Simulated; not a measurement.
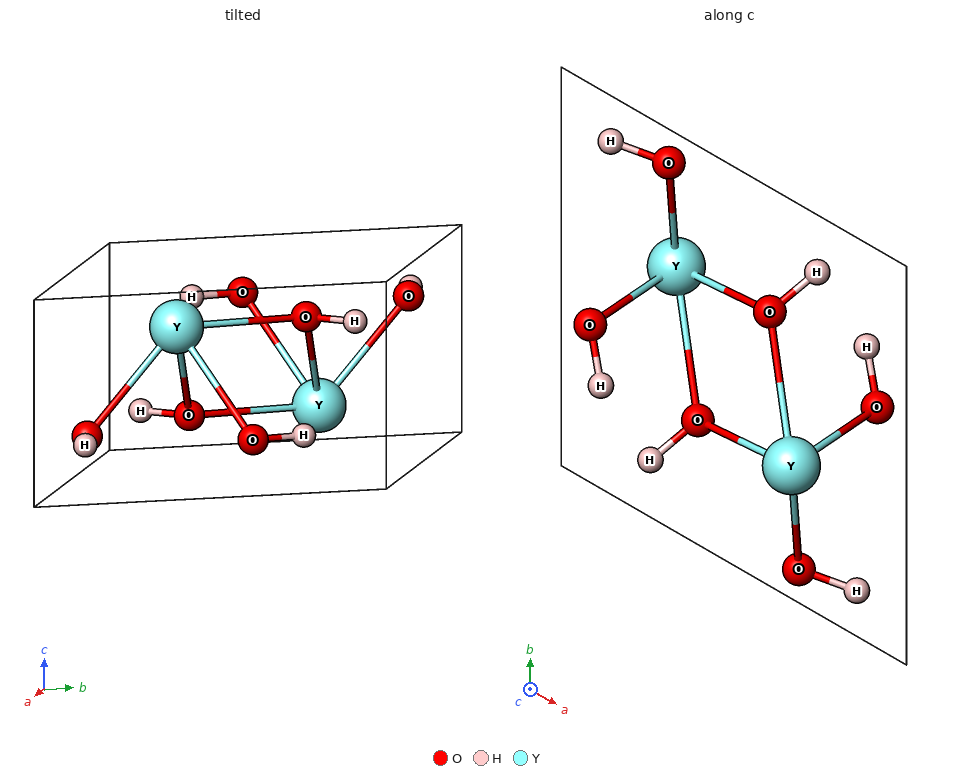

This ball-and-stick model is shown slightly off an axis and along the c axis. The wireframe shows the conventional unit cell. Cell: a = 6.24 Å, b = 6.24 Å, c = 3.53 Å, α = 90.00°, β = 90.00°, γ = 120.00°.

Provenance: a structure as deposited in the Crystallography Open Database; not relaxed. The program was used for an electronic-structure calculation on it.

> State composition, symmetry and coordination.

It has the composition YH₃O₃. It is primitive hexagonal, space group P6_3/m (No. 176). Counting shared atoms by their share gives 2 Y, 6 H, 6 O, or 14 atoms. Around each O lie three Y and one H in a distorted tetrahedral arrangement (about 2.4 Å to Y, 1.0 Å to H). H bonds to one O at about 1.0 Å. Every Y atom has nine O at about 2.4 Å as neighbours. The bonds build a three-dimensional framework.

Calculation details: DFT, PAW plane waves, r2SCAN; an energy cutoff of 500 eV, a 5×5×7 sampling of the Brillouin zone, Fermi-Dirac smearing of 0.1 eV, no spin polarisation.

> Is the electronic structure metallic or gapped?

An insulator at this level, with a gap of 3.82 eV on the k-mesh.

> State the Bader charges by element.

Y +2.31 e; H +0.52 e; O -1.29 e.

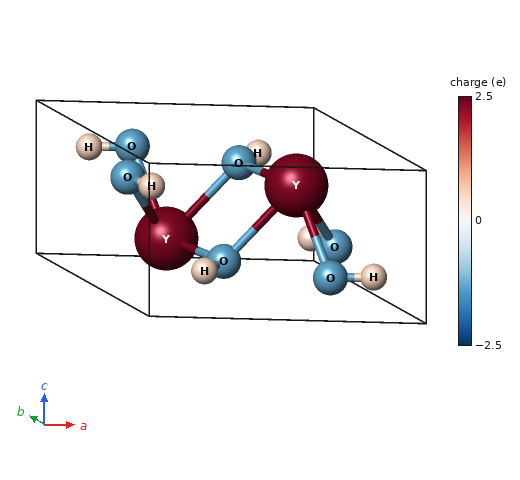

The atoms coloured by those charges. The run's cell of 14 atoms is drawn.

> Is the structure in equilibrium?

No. The largest force is 0.39 eV/Å. The pressure is 1.0 GPa, so the cell would expand. The stress isn't hydrostatic: its largest component is 2.5 GPa in size.

The run behind this (14 atoms in its input) took 4.4 min of wall time on one thread (processor not recorded). The program was a development build.
